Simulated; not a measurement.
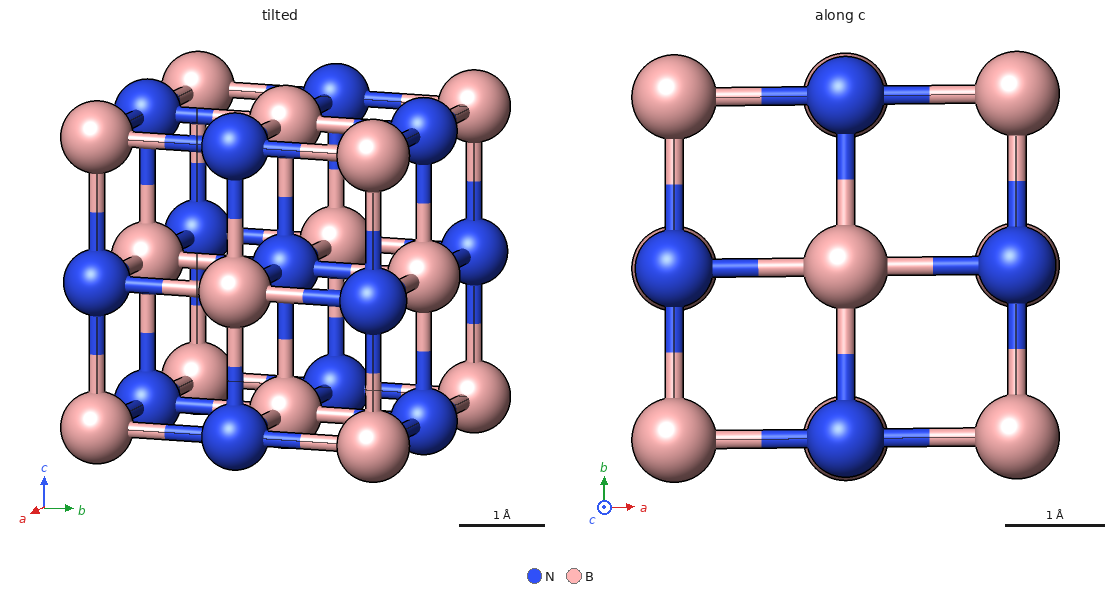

The crystal in a ball-and-stick representation, seen slightly off an axis and along the c axis. One drawn cell (a repeat of the simulation cell) is outlined, and atoms on its boundary appear in each equivalent place.

BN, a = 3.492 Å, b = 3.492 Å, c = 3.492 Å, α = 90.00°, β = 90.00°, γ = 89.43°. Strictly the space group is Immm (No. 71, within 0.01 Å). It is a distorted form of a face-centred cubic structure, space group Fm-3m (No. 225) within 0.25 Å: rock salt (NaCl type). Origin of the cell: a structure type filled with these elements by a generator (whether the compound takes this form wasn't checked). The cell was then strained or its atoms displaced on purpose. It went into a calculation with the program.

This one geometry was computed with an electronic-structure code (DFT, plane waves, PAW) at three levels of theory: HSE06, r2SCAN and PBE. It was relaxed with r2SCAN and then strained.

Q: Which level gives the highest pressure at this volume, and what does that say about its equilibrium volume?

A: Highest: PBE (4.0 GPa), which points to the largest equilibrium volume. Lowest, with the smallest volume: HSE06 (-8.4 GPa). Levels within 0.5 GPa of each other can't be told apart.

Q: How does the band gap change with the level of theory?

A: PBE: a gap of 1.11 eV, indirect; r2SCAN: a gap of 1.25 eV, indirect; HSE06: a gap of 2.09 eV, indirect.

Q: Collect the results in a table.

A:
| level | cutoff (eV) | k-mesh of the run's cell | gap (eV) | pressure (GPa) |
| --- | --- | --- | --- | --- |
| HSE06 | 420 | 8×8×8 | 2.09 | -8.4 |
| r2SCAN | 500 | 12×12×12 | 1.25 | 0.1 |
| PBE | 420 | 12×12×12 | 1.11 | 4.0 |

Gaps are taken on the k-mesh, the band path or extra points of each run.

Wall time of the runs with 2 atoms in the input: PBE single point, 1.6 s; r2SCAN single point, 3.2 s; HSE06 single point, 23 s. They ran on 2 threads of Arm Neoverse V1. Launch command: `dft run input.yaml --threads 2 --pin off --max-ram 2211MiB --backend cpu --events-out ev --progress --plain --runs-dir out`. This isn't a like-for-like benchmark. The hosts were shared, and the program was a development build.
